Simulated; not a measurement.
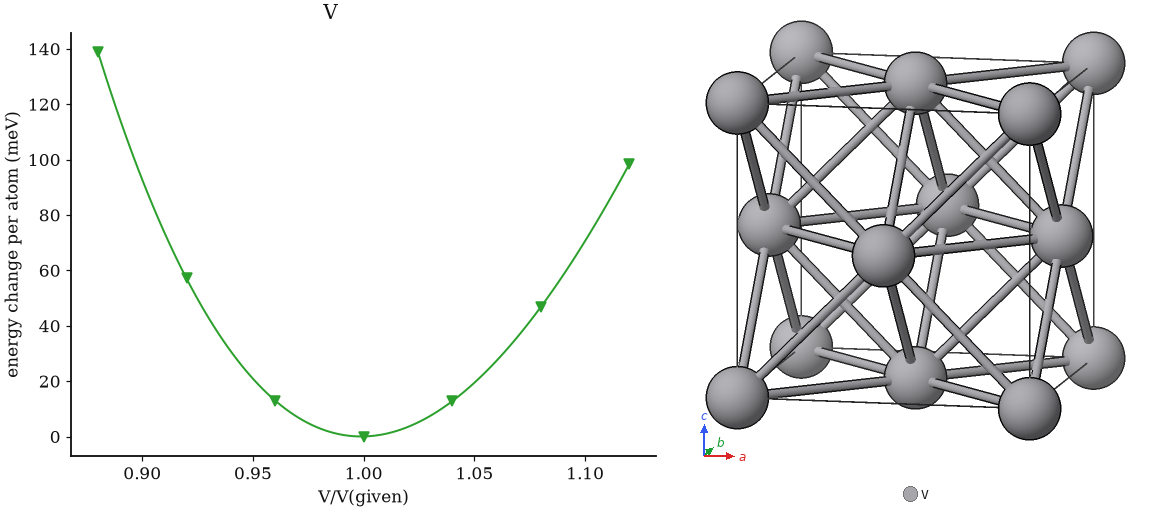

The picture above shows the energy change per atom against V/V(given) for V, space group Fm-3m (No. 225). The conventional cell is drawn beside the plot.

The given structure:
```
CELL_PARAMETERS angstrom
0.00000 1.90081 1.90081
1.90081 0.00000 1.90081
1.90081 1.90081 0.00000
ATOMIC_POSITIONS crystal
V 0.00000 0.00000 0.00000
```

Computed with an electronic-structure code: plane-wave DFT, scalar-relativistic PAW made under PBE with cores redone for the functional, no dispersion; the given relaxed cell is scaled uniformly, energy at zero smearing counts from the unscaled cell, pressure at the given Fermi-Dirac smearing is positive in compression. Level: r2SCAN, no spin polarisation.

- wave cutoff: 500 eV
- smearing width: 0.1 eV
- k mesh: 16×16×16

V(given) is 13.74 Å³/atom.

From this curve and the settings, what does the calculation give for the pressure at the same points?

The pressure falls from 30.21 GPa at V/V(given) 0.88 to −16.97 GPa at 1.12, and changes sign near 1.00.

| V/V(given) | pressure (GPa) |
| --- | --- |
| 0.88 | 30.21 |
| 0.92 | 18.21 |
| 0.96 | 8.27 |
| 1.00 | 0.05 |
| 1.04 | −6.75 |
| 1.08 | −12.36 |
| 1.12 | −16.97 |

Timing: 7 timed runs behind this (r2SCAN equation of state) took 3.1 to 8.2 s of wall time each (median 4.8 s), on one thread of Intel Xeon Platinum 8259CL (Skylake/Cascade Lake). Launch command: `dft run input.yaml --threads 1 --pin off --max-ram 3584MiB --backend cpu --events-out ev --progress --plain --runs-dir out`. The hosts were shared, and the program was a development build.
